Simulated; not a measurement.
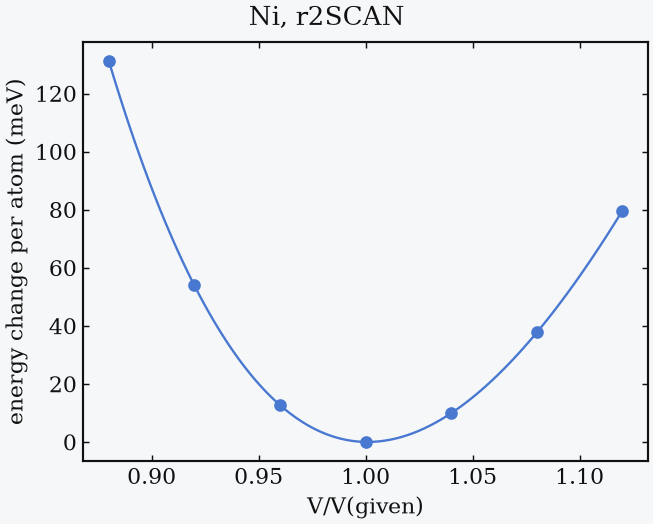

The plot gives the computed energy change per atom against V/V(given) for Ni, space group P6/mmm (No. 191).

Starting cell:
```yaml
crystal:
  lattice:
    - [3.93604, 0.00000, 0.00000]
    - [-1.96802, 3.40871, 0.00000]
    - [0.00000, 0.00000, 2.39499]
  atoms:
    - { symbol: Ni, position: [0.00000, 0.00000, 0.00000] }
    - { symbol: Ni, position: [0.33333, 0.66667, 0.50000] }
    - { symbol: Ni, position: [0.66667, 0.33333, 0.50000] }
```

Calculation: plane-wave DFT, scalar-relativistic PAW made under PBE with cores redone for the functional, no dispersion; the given relaxed cell is scaled uniformly, energy at zero smearing counts from the unscaled cell, pressure at the given Fermi-Dirac smearing is positive in compression. Level: r2SCAN, spin-polarised. The state reached is ferromagnetic.

```tsv
setting	value
wave cutoff	500 eV
smearing width	0.05 eV
k mesh	10×10×15
```

V(given) is 10.71 Å³/atom.

This calculation gives: equilibrium volume 10.72 Å³/atom and bulk modulus 209 GPa.

Now the level changes from r2SCAN with spin to r2SCAN without spin, each curve being scaled from that level's own relaxed cell. The second calculation uses smearing width 0.1 eV. How do these quantities change?

The equilibrium volume falls from 10.72 to 10.58 Å³/atom (−1.3 %) and the bulk modulus rises from 209 to 221 GPa (+5.7 %). The moments swell the lattice: the magnetovolume effect.

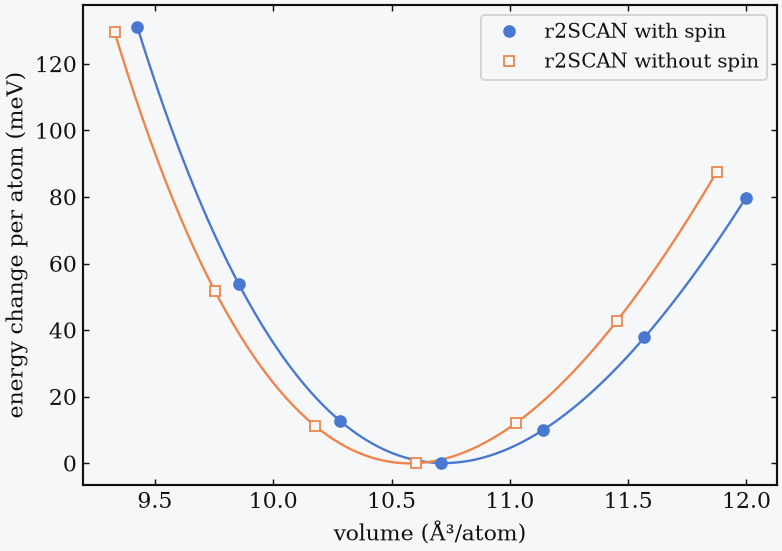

The two results together.

For r2SCAN with spin, limits of the calculation: search for a lower magnetic state is off.

For r2SCAN without spin, limits of the calculation: held non-magnetic: a magnetic state may lie lower.

V0 and the bulk modulus come from third-order Birch–Murnaghan fits.

Cost: 14 timed runs behind this (r2SCAN equation of state; inputs of 3 atoms) needed 27 s to 2.3 min of wall time each (median 60 s), on one thread of Intel Xeon Platinum 8259CL (Skylake/Cascade Lake). Launch command: `dft run input.yaml --threads 1 --pin off --max-ram 3584MiB --backend cpu --events-out ev --progress --plain --runs-dir out`. The hosts were shared, so the times are rough. The program was a development build.
